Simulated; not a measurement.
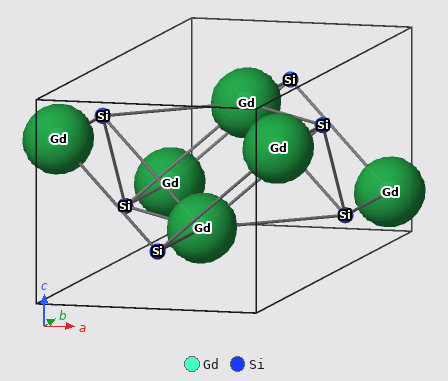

Figure. GdSi. Isosurfaces of the spin density (up minus down) at +1.5 (green) and −1.5 e/Å³ (red), seen slightly off an axis. Sticks mark near contacts.

Space group Cmcm; started from the CrB prototype, which need not be the ambient phase; spin-polarised.

Computed with DFT PBE, scalar-relativistic, plane waves, PAW.

Core electrons are frozen (PAW), and the valence fields are smoothed inside the atomic spheres.

```yaml
crystal:
  lattice:
    - [4.29475, 0.00000, 0.00000]
    - [0.00000, 10.72749, 0.00000]
    - [0.00000, 0.00000, 3.87597]
  atoms:
    - { symbol: Gd, position: [0.00000, 0.14208, 0.75000] }
    - { symbol: Gd, position: [0.50000, 0.64208, 0.75000] }
    - { symbol: Gd, position: [0.00000, 0.85792, 0.25000] }
    - { symbol: Gd, position: [0.50000, 0.35792, 0.25000] }
    - { symbol: Si, position: [0.00000, 0.42709, 0.75000] }
    - { symbol: Si, position: [0.50000, 0.92709, 0.75000] }
    - { symbol: Si, position: [0.00000, 0.57291, 0.25000] }
    - { symbol: Si, position: [0.50000, 0.07291, 0.25000] }
```

Which atoms carry the moments, and with what signs?

Answer. The spin density sits on Gd: +7.1 μB (×4) in one cell of 8 atoms: parallel moments (a ferromagnetic arrangement) in this solution. The cell of the calculation (4 atoms) carries 14.7 μB of net spin moment. Only one sign reaches the isovalue.

Timing: a run of the calculation behind this (4 atoms in its input, 3 SCF iterations) needed 2.3 min on 2 threads of Arm Neoverse V2, with a peak memory of 2 GiB. The command was `dft run input.yaml --threads 2 --pin off --max-ram 2662MiB --backend cpu --events-out ev --progress --plain --runs-dir out`. The host was shared, so the time is rough. The program was a development build.
